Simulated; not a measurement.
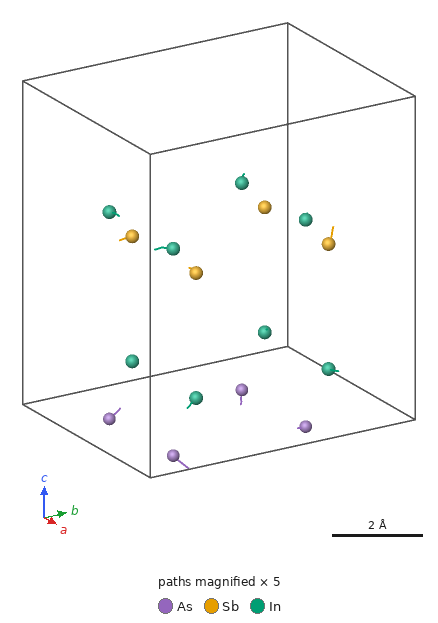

Molecular dynamics of a 16-atom cell of In₂SbAs, 20 fs long. Lines trace each atom's path, in the colour of its element; spheres stand at the starting positions. The excursions are magnified 5 times. Seen slightly off an axis in the simulation cell.

Level of theory: DFT, PBE, plane waves, PAW. Settings: plane-wave cutoff 420 eV; k-point mesh 3 × 3 × 2; Fermi-Dirac smearing 0.069 eV; Langevin thermostat (NVT); set temperature 800 K; time step 1 fs.

Q: Describe the motion.

A: Root-mean-square distances from the starting positions over the second half, with the common drift of all atoms taken out: As 0.06 Å, Sb 0.06 Å, In 0.05 Å. The run lasts only 20 fs, too short to tell vibration from diffusion. The mean temperature in the second half is 600 K (standard deviation 25 K). The potential energy still changes at the end, so equilibrium isn't shown. The potential energy in the second half lies on average 17.0 meV per atom above the first frame.

The PBE dynamics run behind this (16 atoms in its input) took 4.2 min of wall time on 4 threads of Intel Xeon Platinum 8375C (Ice Lake). The host was shared with other jobs. The program was a development build.
